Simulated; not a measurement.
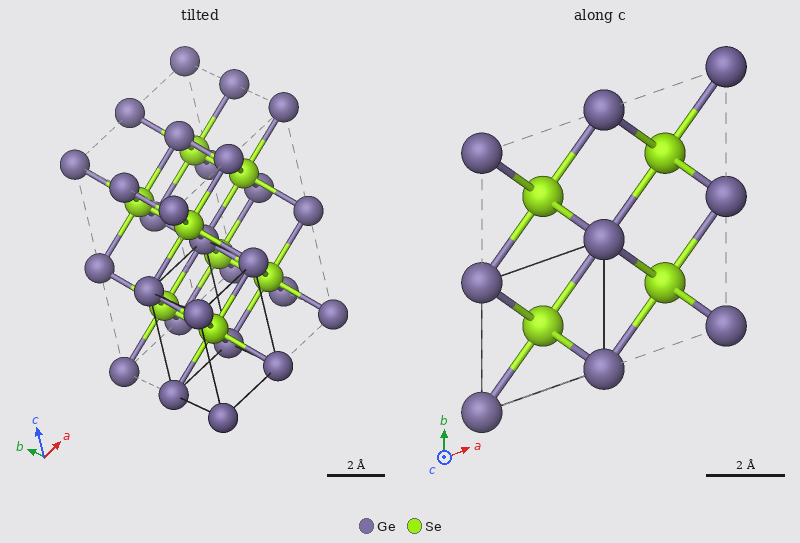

View slightly off an axis and along the c axis, drawn as a ball-and-stick model. The solid box is one simulation cell, and 2×2×2 cells are shown.

The run was set up as follows:
```yaml
crystal:
  lattice:
    - [0.0, 2.7265638485, 2.7265638485]
    - [2.7265638485, 0.0, 2.7265638485]
    - [2.7265638485, 2.7265638485, 0.0]
  atoms:
    - { symbol: Ge, position: [0.0, 0.0, 0.0] }
    - { symbol: Se, position: [0.5, 0.5, 0.5] }
kpoints:
  mp_grid: { grid: [8, 8, 8] }
  band_path:
    path:
      - [0.0, 0.0, 0.0]
      - [0.5, 0.0, 0.5]
      - [0.625, 0.25, 0.625]
      - [0.375, 0.375, 0.75]
      - [0.5, 0.5, 0.5]
      - [0.5, 0.25, 0.75]
      - [-0.01888, 0.009684, 0.492188]
      - [-0.028727, -0.018392, 0.488444]
    npoints: 1
hamiltonian:
  xc: r2scan
scf:
  occupations: { method: fermi_dirac, width: 0.02 }
  n_extra_bands: 8
magnetization:
  noncollinear: true
  spin_orbit: true
output:
  forces: true
  stress: true
  eigenvalues: true
```

Electronic-structure method: DFT, r2SCAN with spin-orbit coupling, plane waves, PAW. Parameters: E_cut = 500 eV, Brillouin-zone sampling on an 8×8×8 mesh, Fermi-Dirac smearing of 0.02 eV, no moments seeded, so the run stays non-magnetic, spinor wavefunctions.

Question: Is the electronic structure metallic or gapped?

Answer: A semiconductor at this level, with a gap of 0.10 eV, indirect; the smallest direct gap is 0.21 eV.

Question: Would the cell expand or shrink if it could?

Answer: The computed pressure is 6.9 GPa (compressed: it would expand).

Provenance: a structure type filled with these elements by a generator (whether the compound takes this form wasn't checked). The cell was then strained or its atoms displaced on purpose. It went into a calculation with the program.

At this level of theory the cell isn't at rest (compressed, at 7 GPa), so its distances can differ from those at equilibrium, the more so the softer the solid.

The run behind this (2 atoms in its input) took 6.2 s of wall time on one NVIDIA H100 GPU, with 2 threads of AMD EPYC 7R13 (Zen 3). The host was shared, so the time is rough. The program was a development build.
